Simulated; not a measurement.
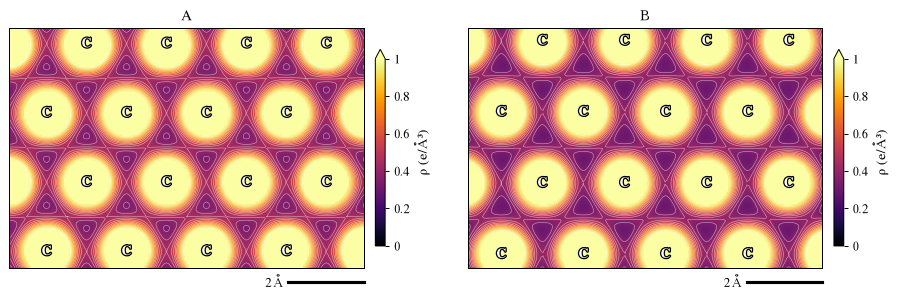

C. The valence electron density of two cells that differ in size, on the (001) plane of each (indices in the axes of the calculation cell), at one length scale and on one colour scale: B has 7.3 Å³ an atom and A 6.7.

Computed with DFT, PBEsol, plane waves (420 eV) with PAW, scalar-relativistic.

The larger cell:

```
CELL_PARAMETERS angstrom
0.00000 1.53802 1.53802
1.53802 0.00000 1.53802
1.53802 1.53802 0.00000
ATOMIC_POSITIONS crystal
C 0.00000 0.00000 0.00000
```

The smaller cell: a = 2.118 Å, b = 2.118 Å, c = 2.118 Å, α = 60.00°, β = 60.00°, γ = 60.00°.

### What does the compression do to the bonding and the properties?

From the larger cell to the smaller, the shortest C–C contact goes from 2.18 to 2.12 Å, and the density at its midpoint from 0.4 to 0.45 e/Å³; the pressure goes from −6 to 7 GPa.

Cost: of two timed runs behind this (PBEsol equation of state), the shorter needed 0.63 s of wall time and the longer 0.65 s, on 2 threads (processor not recorded). The program was a development build.
